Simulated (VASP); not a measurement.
System: wurtzite MgO, space group P6_3mc, 4 atoms in the cell.

```
Mg O
1.0
     3.29850    0.00000    0.00000
    -1.64925    2.85658    0.00000
     0.00000    0.00000    5.01528
Mg O
2 2
Direct
  0.33333 0.66667 0.49100
  0.66667 0.33333 0.99100
  0.66667 0.33333 0.38801
  0.33333 0.66667 0.88801
```

Level of theory: PBEsol, VASP PAW PBE potentials, release 64 (Mg, O), no spin polarisation, no spin-orbit coupling, 9×9×5 k mesh, 520 eV cutoff; code VASP 6.6.1.

Predict the main features of the density of states.

There is a gap; over the k points computed it is 3.38 eV (direct to within 0.02 eV). Within the window shown, the tallest peak of the filled states lies 0.7 eV under the valence-band top, at about 6.4 states per eV and cell.

The PAW data sets were made with another functional. LDA, GGA and most meta-GGA functionals understate gaps. The usual form of MgO is rocksalt.

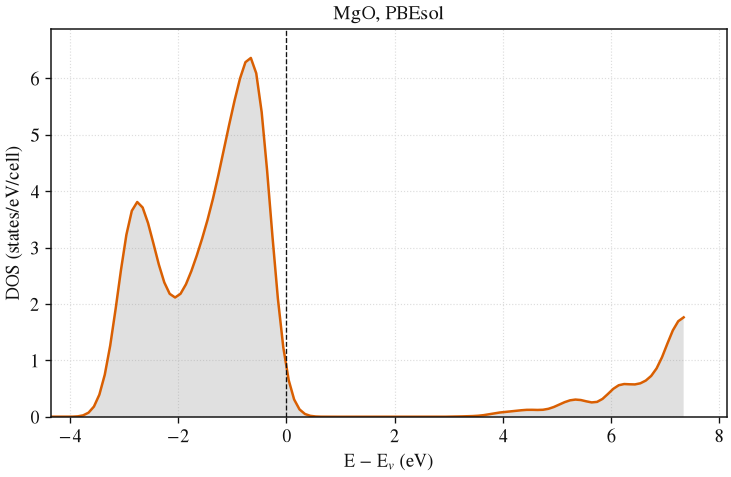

Density of states. Energies are counted from the top of the valence band. The DOS curve is built from the levels of the k mesh with Gaussians 0.55 eV wide, which also blur the band edges; ripples of that width can come from the mesh.

The PBEsol band structure behind this (4 atoms in its input) took 38 s (wall time) on one MPI rank of Intel Xeon 6975P-C (Granite Rapids). Command: `mpirun -np 1 vasp_std > vasp.out`. The host was shared with other jobs, which can slow a run.
